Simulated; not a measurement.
System: RbYbO₂, space group R-3m (No. 166) (cell built by us, not taken from a database).

Starting cell:
```yaml
crystal:
  lattice:
    - [1.70604, 0.98498, 6.40548]
    - [-1.70604, 0.98498, 6.40548]
    - [0.00000, -1.96997, 6.40548]
  atoms:
    - { symbol: Rb, position: [0.50000, 0.50000, 0.50000] }
    - { symbol: Yb, position: [0.00000, 0.00000, 0.00000] }
    - { symbol: O, position: [0.27461, 0.27461, 0.27461] }
    - { symbol: O, position: [0.72539, 0.72539, 0.72539] }
```

One of the inputs:
```
crystal:
  lattice:
    - [1.7060429759, 0.9849843714, 6.4054801935]
    - [-1.7060429759, 0.9849843714, 6.4054801935]
    - [0.0, -1.9699687427, 6.4054801935]
  atoms:
    - { symbol: Rb, position: [0.5, 0.5, 0.5] }
    - { symbol: Yb, position: [0.0, 0.0, 0.0] }
    - { symbol: O, position: [0.2746071033, 0.2746071033, 0.2746071033] }
    - { symbol: O, position: [0.7253928967, 0.7253928967, 0.7253928967] }
basis:
  ecutwfc: 420
  ecutrho_ratio: 4
kpoints:
  mp_grid: { grid: [8, 8, 8] }
hamiltonian:
  xc: pbe
  hubbard: { sites: [{ species: Yb, l: f, u_eff: 6.0 }] }
scf:
  occupations: { method: gaussian, width: 0.05 }
output:
  forces: true
  stress: true
  eigenvalues: true
  populations: true
  hubbard: { sites: [{ species: Yb, l: f }] }
```

Command:
```bash
dft run input.yaml --threads 4 --pin off --max-ram 9216MiB --backend cpu --events-out ev --progress --plain --runs-dir out
```

Computed with an electronic-structure code: plane-wave density functional theory, PAW datasets, Gaussian smearing 0.05 eV: magnetic starts at the geometry given; energies counted from the first row's state on a like mesh; signs (u up, d down) over the magnetic atoms in order. Level: PBE+U, collinear spin. Hubbard U_eff: Yb 6 eV.

PAW set soft_2; wave cutoff 420 eV; k mesh of first row 8×8×8.

Key: 1 = ferromagnetic (signs u); 2 = no spin polarisation; 3 = small parallel starting moments (signs u).

Describe the result: the energy relative to the first start of each magnetic start.

Among these starts the lowest are no. 1 and no. 3, which are equal within what the calculation resolves; no. 2 is 313 meV/atom higher.

| magnetic start | energy relative to the first start (meV/atom) | largest moment (μB) | pressure (GPa) | gap on the k mesh (eV) |
| --- | --- | --- | --- | --- |
| no. 1 | 0 | 0.957 | 3.89 | 2.099 |
| no. 2 | 313 | 0.000 | 6.25 | 0.000 |
| no. 3 | 0 | 0.957 | 3.89 | 2.100 |

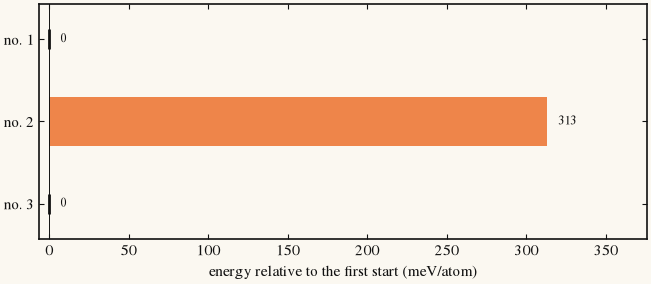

Wall times with 4 atoms in the input, where recorded: PBE+U single point (2 runs), 13 to 14 s each; PBE+U fixed-volume relaxation, 2.3 min. They ran on 4 threads of AMD EPYC (Zen 3). This isn't a like-for-like benchmark. The hosts were shared with other jobs. The program was a development build.
